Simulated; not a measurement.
## BaTe: band-structure calculation

System: BaTe (Fm-3m, 2 atoms in the cell).
Method: DFT, r2SCAN+rVV10, plane waves, PAW, no spin polarisation.

The structure was built on a prototype by a generator. The geometry comes from this level: r2scan-rvv10.

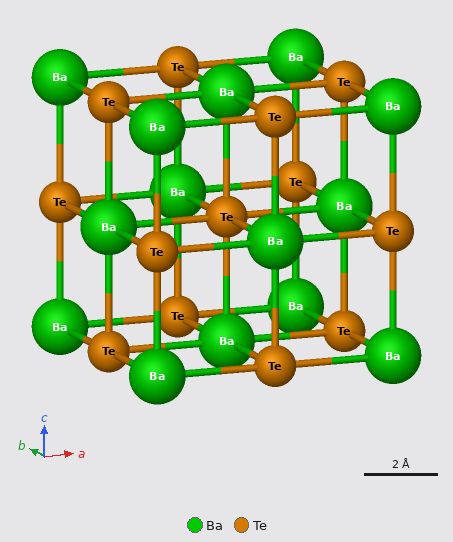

Fig. 1: The structure (ball-and-stick view of the cell 4 times as large as that of the calculation, set on its symmetry axes, seen slightly off an axis). An atom can appear more than once, as a periodic image.

**Results in brief**

```csv
quantity,value
outcome,converged
space group (tolerance 0.01 Å),Fm-3m (225)
electrons treated,26
free energy,−12959.2855 eV
Fermi energy,7.038 eV
gap on the k-point mesh,1.91 eV
pressure,−0.01 GPa
largest force (length of the vector),under 0.001 eV/Å
hardware,"2 threads of Arm Neoverse V1, 24 GiB of memory available, shared host"
wall time,8.1 s (CPU time 16 s)
peak memory,0.8 GiB
```

**Notes**

Spin-orbit coupling is left out, which matters for Te.

**The input**
```yaml
crystal:
  lattice:
    - [0.0, 3.5081078918, 3.5081078918]
    - [3.5081078918, 0.0, 3.5081078918]
    - [3.5081078918, 3.5081078918, 0.0]
  atoms:
    - { symbol: Ba, position: [0.0, 0.0, 0.0] }
    - { symbol: Te, position: [0.5, 0.5, 0.5] }
kpoints:
  mp_grid: { grid: [8, 8, 8] }
  band_path:
    path:
      - [0.0, 0.0, 0.0]
      - [0.5, 0.0, 0.5]
      - [0.625, 0.25, 0.625]
      - [0.375, 0.375, 0.75]
      - [0.5, 0.5, 0.5]
      - [0.5, 0.25, 0.75]
    npoints: 1
hamiltonian:
  xc: r2scan
  dispersion: rvv10
scf:
  occupations: { method: fermi_dirac, width: 0.03 }
  n_extra_bands: 4
output:
  forces: true
  stress: true
  eigenvalues: true
```

Launched with:
```bash
dft run input.yaml --threads 2 --pin off --max-ram 2211MiB --backend cpu --events-out ev --progress --plain --runs-dir out
```

**The program's output**
```
scf.n_extra_bands = 4 over 13 filled bands (N_el = 26.0): the run solves 17 bands
Engine: dft, aarch64-unknown-linux-gnu
Pseudopotentials: kind: paw
Pseudopotential: Ba, paw, valence charge 10, recommended cutoff 500 eV (meta_gga), Ba.paw
Pseudopotential: Te, paw, valence charge 16, recommended cutoff 500 eV (meta_gga), Te.paw
Functional definition: r2SCAN+rVV10
  parameter k0 = 0.174
  parameter k1 = 0.065
  parameter a1 = 4.9479
  exchange = r2scan_x(k0 = k0, k1 = k1, a1 = a1)
  correlation = r2scan_c + rvv10(11.95, 0.0093)
Crystal: 2 atoms, lattice volume = 86.347 Å³
Basis set: ecut = 500 eV, 2133 PW (Γ), exchange–correlation on 180×180×180 points (64 copies of the dense FFT grid, shifted against one another)
Bands: 17, of which v1, the nominal top of the filled ones, is band 13 counted from 1 (12 counted from 0)
Symmetry: 48 space group operations
Space group: Fm-3m (ITA 225), of the structure as read, at distance tolerance 4.4e-5 Å
k-points: 29 of 512
Non-local potential: Ba, projectors of the file, l = 0: 3, l = 1: 2, l = 2: 2, l = 3: 2
Non-local potential: Te, projectors of the file, l = 0: 2, l = 1: 2, l = 2: 2, l = 3: 2
PAW form: soft (Blöchl's): semilocal exchange-correlation on the pseudo side does not see the compensation charge
rVV10 density: all electrons in the spheres
PAW frozen core: Ba, regenerated for the run's functional (the file was generated under x = pbe(κ = 0.804, μ = 0.2195149727645171), c = pbe(β = 0.06672455060314922))
PAW frozen core: Te, regenerated for the run's functional (the file was generated under x = pbe(κ = 0.804, μ = 0.2195149727645171), c = pbe(β = 0.06672455060314922))
PAW one-centre angular grid: Ba, 302 points (default); XC on 160 Gauss nodes
PAW one-centre angular grid: Te, 590 points (default); XC on 160 Gauss nodes
Initial density: superposition of atomic densities (neutral atoms: chi_scale 0, normalization atom), corrected by the library's trained network
Initial wavefunctions: pseudopotential atomic-orbital guess
Functional: x = r2scan, c = r2scan + rvv10(b = 11.95, C = 0.0093); τ floored in thin density (d = 2e-4 eV/Å³)
SCF iter   1: F=—  HF=-12959.246661 eV  |F-HF|=—  |Δ(HF+E_count)|=         —  Δρ=3.10e-3  dr2=1.16e-2  dr2_τ=2.47e-3  ethr=1.77e-3  ⟨swp⟩=9.4  Hψ=3213  notcnv=0
preconditioner: auto → none  [insulator: Δε(μ)=1.938 eV  Ē_g=11.852 eV  σ=0.030 eV  W_gap=1.00  n_scr=14 (ndim 8)  ℏωp=15.0 eV  f_vac=0.011  D(μ)=0.00/eV (n_scr^D=0)  ε∞_Penn≈2.6]
SCF iter   2: F=—  HF=-12959.285044 eV  |F-HF|=—  |Δ(HF+E_count)|=   3.84e-2  Δρ=1.19e-3  dr2=8.29e-4  dr2_τ=1.80e-4  ethr=4.46e-5  ⟨swp⟩=3.0  Hψ=1188  notcnv=0
SCF iter   3: F=—  HF=-12959.285429 eV  |F-HF|=—  |Δ(HF+E_count)|=   3.85e-4  Δρ=4.56e-4  dr2=1.08e-4  dr2_τ=9.47e-6  ethr=3.19e-6  ⟨swp⟩=2.0  Hψ=960  notcnv=0
SCF iter   4: F=—  HF=-12959.285521 eV  |F-HF|=—  |Δ(HF+E_count)|=   9.17e-5  Δρ=1.70e-4  dr2=1.66e-5  dr2_τ=1.41e-6  ethr=4.16e-7  ⟨swp⟩=2.0  Hψ=692  notcnv=0
SCF iter   5: F=—  HF=-12959.285535 eV  |F-HF|=—  |Δ(HF+E_count)|=   1.46e-5  Δρ=1.59e-5  dr2=1.85e-7  dr2_τ=4.98e-9  ethr=6.37e-8  ⟨swp⟩=3.0  Hψ=845  notcnv=0
SCF iter   6: F=-12959.285536 eV  HF=-12959.285536 eV  |F-HF|=2.75e-8  |Δ(HF+E_count)|=   1.83e-7  Δρ=6.18e-6  dr2=2.58e-8  dr2_τ=1.38e-9  ethr=3.85e-10  ⟨swp⟩=6.9  Hψ=2706  notcnv=0
SCF 1 converged in 6 iterations: F = -12959.285536 eV  dr2 = 2.58e-8
  greatest PAW one-centre occupation: 0.997 electrons in one spin orbital (limit 2), on the Te atom at site 1 (counted from 0), in its partial waves of l = 2
NSCF: frozen V_eff on 6 k-points
SCF converged after 6 iterations
Free energy (F): -12959.285536 eV
Harris-Foulkes:  -12959.285536 eV  (|F-HF|=2.75e-8)
Internal energy: -12959.285536 eV  (E = F + TS)
E sigma→0 (E₀):  -12959.285536 eV
Fermi energy:    7.037725 eV
--- Per-component energies (eV) ---
  E_band       = -352.940568
  E_kinetic    = 349.204082
  E_local      = -1854.215930  (includes V_loc(G=0)·N_el)
  E_nonlocal   = -254.300254
  E_hartree    = 1040.056125
  E_xc         = -268.941853
  E_vxc        = -259.607205  (∫ρ·V_xc dr)
  E_paw        = -9938.678846  (= ΣΔE_a)
  E_vpaw       = -428.036462  (= ΣTr[D̂ρ^β])
  E_aug_tail   = 0.000016  (compensation charges beyond the density's cutoff)
  E_vtau       = 13.901488  (kinetic-family band-sum trace: ∫τ·v_τ [+ j·A + Jᵃ·Aᵃ] dr)
  E_ewald      = -2032.764147
  E_core_change = 0.355271  (= ΣΔE_core)
  E_smearing   = -0.000000  (= −TS)
  E_closure    = 0.000000  (closes the sum)
  Σ components = -12959.285536   (vs F -12959.285536, Δ=0.00e0)
--- Forces (eV/Å), atoms counted from 1 ---
  atom   1  Ba    -0.00000000     0.00000000     0.00000000
  atom   2  Te     0.00000000     0.00000000     0.00000000
  max |Σ_I F_I| component: 3.73e-29 eV/Å
--- Stress (GPa, compression-positive) ---
       -0.006082      -0.000000      -0.000000
        0.000000      -0.006082      -0.000000
       -0.000000       0.000000      -0.006082
  P = ⅓ Tr σ = -0.0061 GPa (-0.061 kbar)
--- Band table (eV; the first three rows and the last of 29) ---
  k-point 0: bands = ["-29.5066", "-29.5066", "-29.4955", "-29.4955", "-29.4955", "-21.5948", "-6.3496", "-6.3496", "-6.3496", "-3.6718", "6.0798", "6.0798", "6.0798", "9.4726", "9.4726", "9.4726", "9.6398"]
  k-point 1: bands = ["-29.5066", "-29.5066", "-29.4955", "-29.4955", "-29.4955", "-21.5928", "-6.4249", "-6.3509", "-6.3509", "-3.5530", "5.6127", "5.8703", "5.8703", "9.4834", "9.6679", "9.6679", "10.2587"]
  k-point 2: bands = ["-29.5066", "-29.5066", "-29.4954", "-29.4954", "-29.4954", "-21.5879", "-6.5875", "-6.3540", "-6.3540", "-3.2798", "4.7916", "5.4652", "5.4652", "9.6238", "10.1941", "10.1941", "11.4896"]
  k-point 28: bands = ["-29.5068", "-29.5065", "-29.4954", "-29.4954", "-29.4952", "-21.5758", "-6.5050", "-6.4956", "-6.4956", "-3.2471", "4.8670", "5.1812", "5.1812", "9.9878", "9.9878", "11.5437", "11.8437"]
```

**File bands.tsv**
```
# k_distance	band_0	band_1	band_2	band_3	band_4	band_5	band_6	band_7	band_8	band_9	band_10	band_11	band_12	band_13	band_14	band_15	band_16
# fermi_ev = 7.037725
# lock_threshold_ev = 1e-6
# [0, 0, 0] at k_distance = 0.000000
# [0.5, 0, 0.5] at k_distance = 0.895523
# [0.625, 0.25, 0.625] at k_distance = 1.212139
# [0.375, 0.375, 0.75] at k_distance = 1.760533
# [0.5, 0.5, 0.5] at k_distance = 2.308926
# [0.5, 0.25, 0.75] at k_distance = 2.942157
# levels_relative_to = fermi_ev
# free_energy_ev = -12959.285536
# largest_residual_norms_ev = 3.922e-3 4.429e-3 1.005e-3 1.945e-3 3.179e-3 1.110e-3 9.257e-4 1.051e-3 1.310e-3 1.802e-3 1.109e-3 8.095e-4 1.325e-3 9.136e-4 1.602e-3 2.225e-3 1.257e-3
0.000000	-36.544279	-36.544279	-36.533207	-36.533207	-36.533207	-28.632540	-13.387281	-13.387281	-13.387281	-10.709575	-0.957972	-0.957972	-0.957972	2.434879	2.434879	2.434879	2.602039
0.895523	-36.544655	-36.544153	-36.533284	-36.532919	-36.532919	-28.613361	-13.595614	-13.470948	-13.470948	-10.497097	-2.055723	-1.321281	-1.321281	0.955756	4.052498	4.409971	5.314403
1.212139	-36.544541	-36.544220	-36.533192	-36.532984	-36.532963	-28.613936	-13.595258	-13.559989	-13.442787	-10.294526	-2.158885	-1.975320	-1.682208	2.008888	4.487860	4.730050	4.861596
1.760533	-36.544541	-36.544220	-36.533192	-36.532984	-36.532963	-28.613936	-13.595258	-13.559989	-13.442787	-10.294526	-2.158885	-1.975320	-1.682208	2.008888	4.487860	4.730050	4.861596
2.308926	-36.544317	-36.544317	-36.533130	-36.533060	-36.533060	-28.618649	-13.822186	-13.396060	-13.396060	-9.947863	-3.113389	-2.011842	-2.011842	3.559386	4.334883	4.498835	4.498835
2.942157	-36.544527	-36.544243	-36.533106	-36.533106	-36.532920	-28.613524	-13.542744	-13.533340	-13.533340	-10.284865	-2.170772	-1.856524	-1.856524	2.950106	2.950106	4.505928	4.806024
```

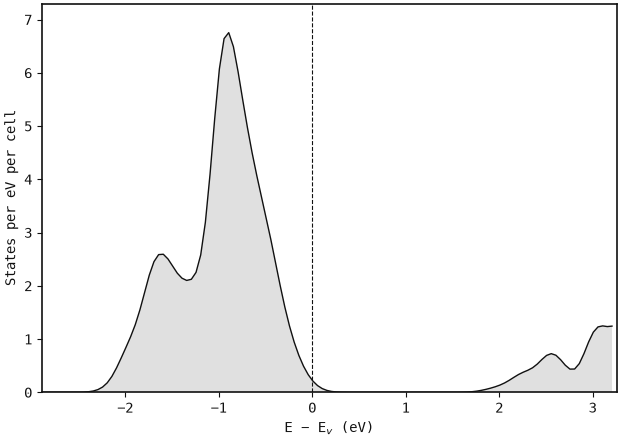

Fig. 2: Density of states (the curve is built from the levels of the k mesh with Gaussians 0.3 eV wide, which also blur the band edges), with energies from the valence-band top. There is a gap of 1.91 eV on the k-point mesh. The curves stop near 2.3 eV above the Fermi level, where the computed bands end. Small ripples come from the finite k-point mesh.
